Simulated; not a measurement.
KTaO₃

```
K Ta O
1.0
     4.03003    0.00000    0.00000
     0.00000    4.03003    0.00000
     0.00000    0.00000    4.03003
K Ta O
1 1 3
Direct
  0.00000 0.00000 0.00000
  0.50000 0.50000 0.50000
  0.50000 0.50000 0.00000
  0.50000 0.00000 0.50000
  0.00000 0.50000 0.50000
```

Space group Pm-3m; started from the cubic perovskite prototype, which need not be the ambient phase; changed on purpose from its base cell (hydrostatic strain +1.0%); computed pressure about −6 GPa in this cell.

Theory: DFT, r2SCAN with spin-orbit coupling, plane waves, PAW.

Q: Predict the valence pseudo-density and electron localisation function between the atoms.

A: Ta–O (2.02 Å): ρ is about 0.82 e/Å³ halfway; the ELF peaks at about 0.80 in the valence shell of O, 0.6 Å from its nucleus, and drops to about 0.20 between the two atoms (no localised pair shows between them).
K–O (2.85 Å): the density is about 0.09 e/Å³ at the midpoint; the ELF is about 0.05 at the midpoint: a largely ionic contact.

Q: Does the calculation give a band gap?

A: It is gapped, with a Kohn–Sham gap of 2.4 eV at the computed k-points (the band edges may lie off the mesh, which would make the gap smaller).

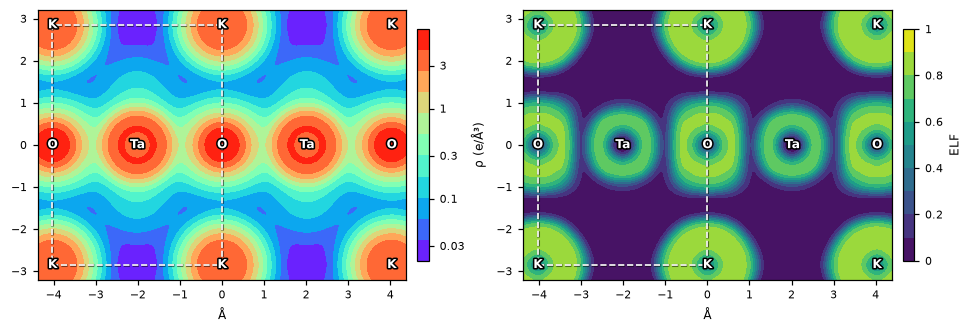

Computed valence pseudo-density and electron localisation function on the (110) plane of the conventional cell, in this order. 

The run behind this (5 atoms in its input) needed 7.5 s (wall time) on one NVIDIA H100 GPU, with 2 threads of AMD EPYC 7R13 (Zen 3). The host was shared, so the time is rough. The program was a development build.
